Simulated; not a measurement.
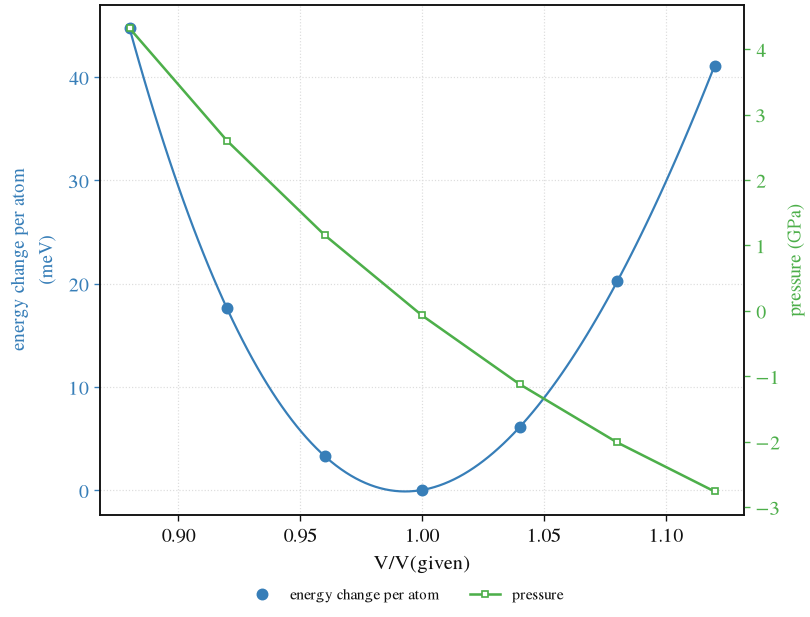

Plotted: energy change per atom and pressure against V/V(given) for Y, space group Pm-3m (No. 221).

Cell as given: a = 3.201 Å, b = 3.201 Å, c = 3.201 Å, α = 90.00°, β = 90.00°, γ = 90.00°; 1 atom.

How it was computed, with an electronic-structure code: plane-wave DFT, scalar-relativistic PAW made under PBE with cores redone for the functional, no dispersion; the given relaxed cell is scaled uniformly, energy at zero smearing counts from the unscaled cell, pressure at the given Fermi-Dirac smearing is positive in compression. Level: PBEsol, no spin polarisation.

wave cutoff 420 eV; smearing width 0.1 eV; k mesh 11×11×11.

V(given) is 32.81 Å³/atom; the printed pressures vanish at a volume slightly off the minimum of the energy fit, as a finite basis (Pulay stress) and smearing make them.

> What equilibrium volume and bulk modulus follow from the curve?

A third-order Birch–Murnaghan fit gives V0 = 32.58 Å³/atom, B0 = 29.1 GPa.

> How does the pressure vary with V/V(given)?

It falls from 4.32 GPa at V/V(given) 0.88 to −2.76 GPa at 1.12, and changes sign near 1.00.

Timing: 7 timed runs behind this (PBEsol equation of state) took 0.61 to 0.9 s of wall time each (median 0.65 s), on 2 threads of Arm Neoverse V2. Launch command: `dft run input.yaml --threads 2 --pin off --max-ram 5120MiB --backend cpu --events-out ev --progress --plain --runs-dir out`. The hosts were shared, and the program was a development build.
